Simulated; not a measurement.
System: ZnO.

Computed with an electronic-structure code: relaxed lattice of one prototype by several density functionals, zero stress, symmetry kept, spin-unpolarised plane waves.

- prototype: CsCl
- atoms in cell: 2
- periodic directions: 3

Describe the result: the volume per atom by functional. The cases: HSE06; LDA; r2SCAN; PBE; PBEsol.

The least value, 8.909 Å³, is that of LDA, and the largest, 9.710 Å³, that of PBE.

```
functional  volume per atom (Å³)  lattice constant a (Å)
     HSE06                 9.272                   2.647
       LDA                 8.909                   2.612
    r2SCAN                 9.265                   2.646
       PBE                 9.710                   2.688
    PBEsol                 9.250                   2.645
```

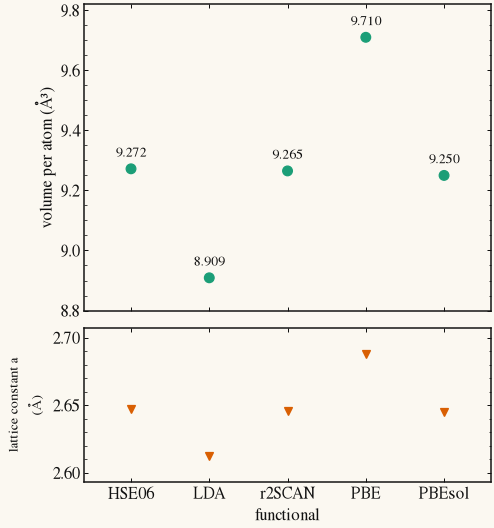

Run times: 5 timed runs behind this (inputs of 2 atoms) took 3.1 to 41 s of wall time each (median 4.3 s), on 2 threads of Arm Neoverse V1. The hosts were shared with other jobs. The program was a development build.
